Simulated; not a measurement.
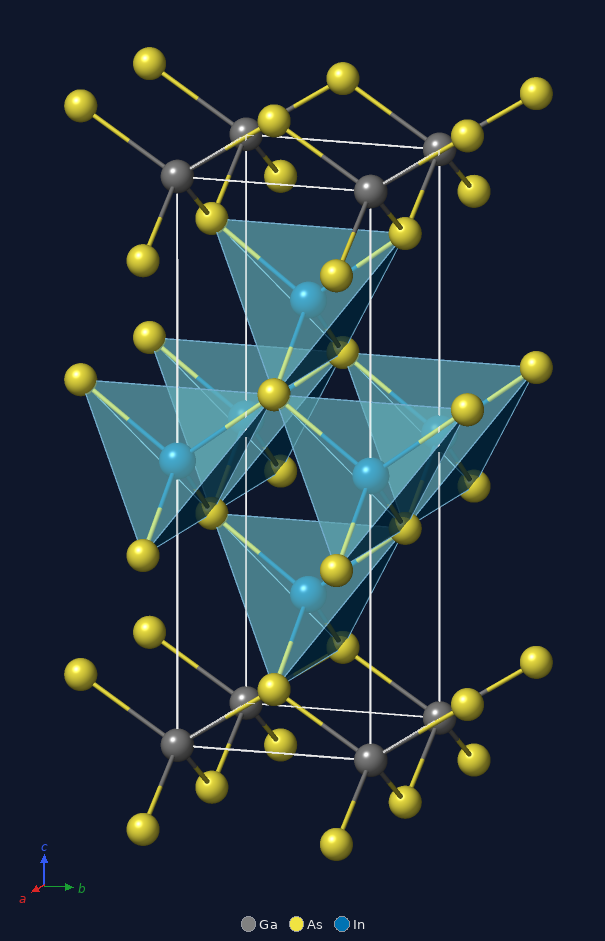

Polyhedral drawing of the structure, looking slightly off an axis. One conventional unit cell is outlined, and atoms on its boundary appear in each equivalent place. Some atoms of the next cells are drawn as well.

In3GaAs4, space group P-4m2 (No. 115), a = 4.24 Å, b = 4.24 Å, c = 12.03 Å, α = 90.00°, β = 90.00°, γ = 90.00°.

Theory: DFT, r2SCAN, plane waves, PAW. Numerical settings: plane waves up to 500 eV, a 6×6×2 grid in reciprocal space, Fermi-Dirac smearing of 0.02 eV, no spin polarisation.

Does it come out as a metal, or with a gap?

A semiconductor at this level, with a gap of 0.16 eV, direct.

How far is the cell from zero pressure?

The computed pressure is 0.0 GPa, close to zero.

Starting structure: a structure type filled with these elements by a generator (whether the compound takes this form wasn't checked). Earlier steps of the study, as a rule a relaxation of our own, may have changed the cell and positions, so they can lie some per cent off the listed ones. The program was used for an electronic-structure calculation on it.

Timing: the r2SCAN single point behind this (8 atoms in its input) needed 16 s of wall time on 4 threads of Arm Neoverse V2, with a peak memory of 1 GiB. Launch command: `dft run input.yaml --threads 4 --pin off --max-ram 6451MiB --backend cpu --events-out ev --progress --plain --runs-dir out`. The host was shared, so the time is rough. The program was a development build.
